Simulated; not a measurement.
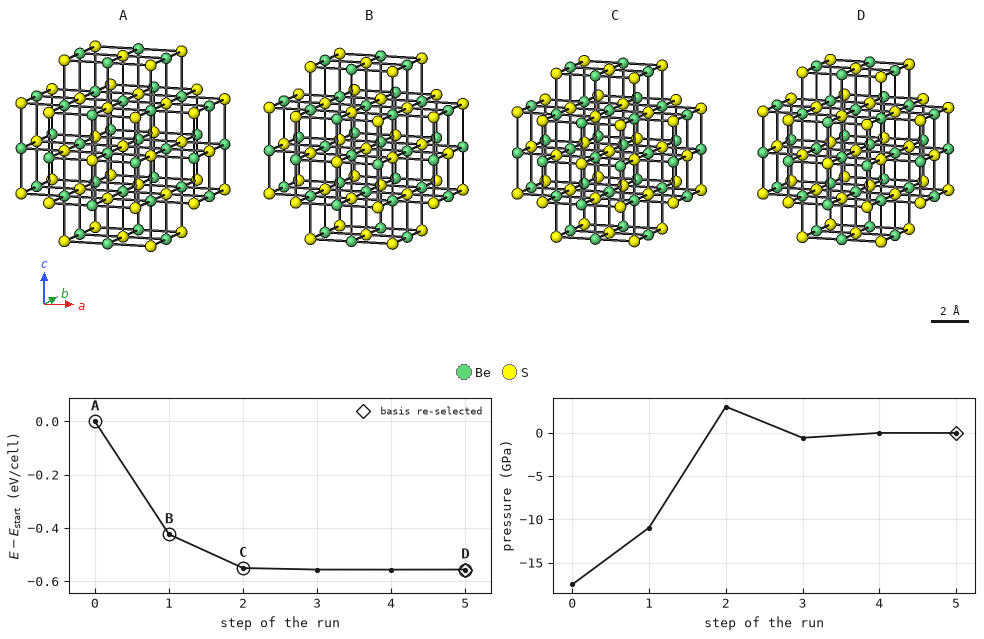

Frames of a relaxation of crystalline BeS (a generated structure, set up in Fm-3m) (coarse preliminary run), marked on the history of the run. A ball-and-stick model of the conventional cell (4 times the calculation's cell), seen slightly off an axis. Lengths and directions refer to the drawn axes.

Level of theory: DFT PBE, scalar-relativistic, plane waves, PAW. Settings: plane-wave cutoff 420 eV; k-point mesh 6 × 6 × 6; occupations gaussian; smearing width 0.1 eV; no spin polarisation; cell and atoms relaxed; force threshold 0.04 eV/Å; at most 70 steps.

**What happens along the run?**

The energy falls by 0.556 eV per cell of the calculation in 4 accepted moves (5 points after the start). All forces vanish by symmetry, so only the cell relaxes. Pressure: −17.50 GPa at the start and −0.01 GPa at the end. At 1 point the geometry stayed and the basis and grid were re-selected for the new cell (energy shift of 0.3 meV per cell of the calculation at most each time). No atom moves by more than 0.005 Å relative to the cell. The drawn cell changes as follows: a = b = c 5.088 → 4.633 Å (−9.0 %); the volume changes by −24.5 %. Among the contacts that change: Be–S 2.544 → 2.316 Å. The space group stays Fm-3m (No. 225). Energy changes below include the shifts from bases selected anew. From step 0 to 1: volume −14.0 %, energy −0.423 eV per cell of the calculation. From step 1 to 2: volume −14.6 %, energy −0.126 eV per cell of the calculation. From step 2 to 5: volume +2.7 %, energy −5.7 meV per cell of the calculation.

The PBE cell relaxation behind this (2 atoms in its input) took 2.5 s on one thread of Intel Xeon Platinum 8488C (Sapphire Rapids), with a peak memory of 0.34 GiB. Command: `dft run input.yaml --threads 1 --pin off --max-ram 2560MiB --backend cpu --events-out ev --progress --plain --runs-dir out`. The host was shared, so the time is rough. The program was a development build.
